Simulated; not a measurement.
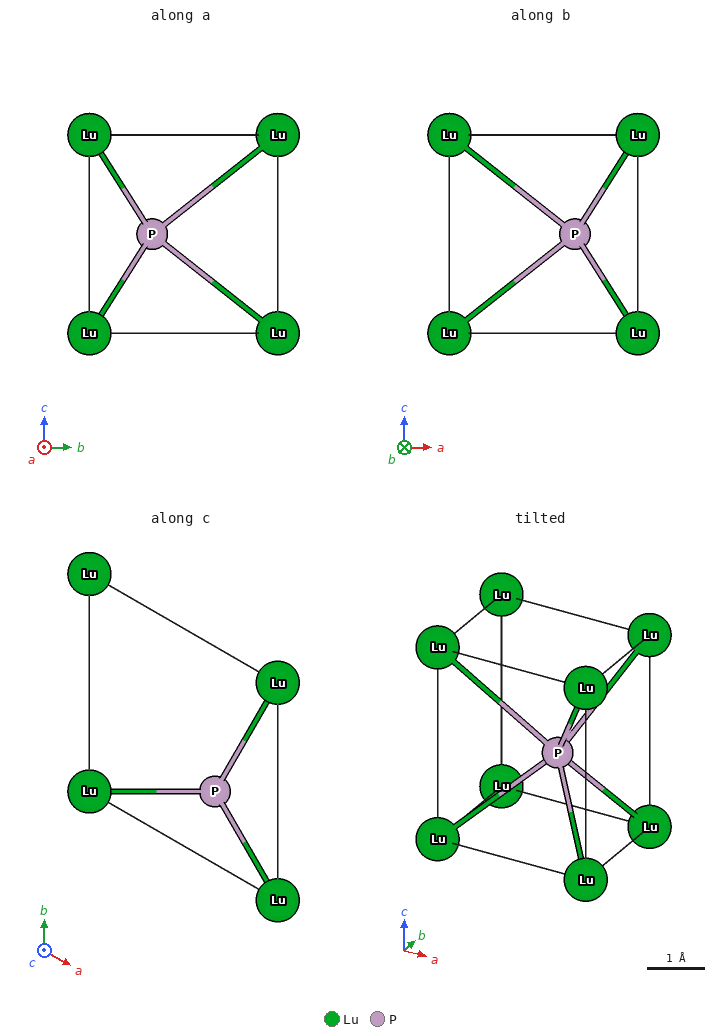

We look at a ball-and-stick model of the crystal along the a axis, along the b axis, along the c axis and slightly off an axis. Atoms at the boundary of the conventional unit cell (the box) are drawn once for each face, edge or corner they touch.

Lattice parameters: a = 3.817 Å, b = 3.817 Å, c = 3.481 Å, α = 90.00°, β = 90.00°, γ = 120.00°. Put a along x and b in the xy plane.

### Convert the drawing into a POSCAR file.

```
Lu P
1.0
     3.817    0.000    0.000
    -1.909    3.306    0.000
     0.000    0.000    3.481
Lu P
1 1
Direct
  0.0000 0.0000 0.0000
  0.6667 0.3333 0.5000
```

The cell started as a random cell made by a generator, so it need not be a real form of the compound. Relaxation method: DFT PBE, scalar-relativistic, plane waves, PAW.

Cost: the PBE cell relaxation behind this (2 atoms in its input) took 6.2 min of wall time on one thread of Intel Xeon at 2.5 GHz (Skylake/Cascade Lake), with a peak memory of 0.62 GiB. The host was shared, and the program was a development build.
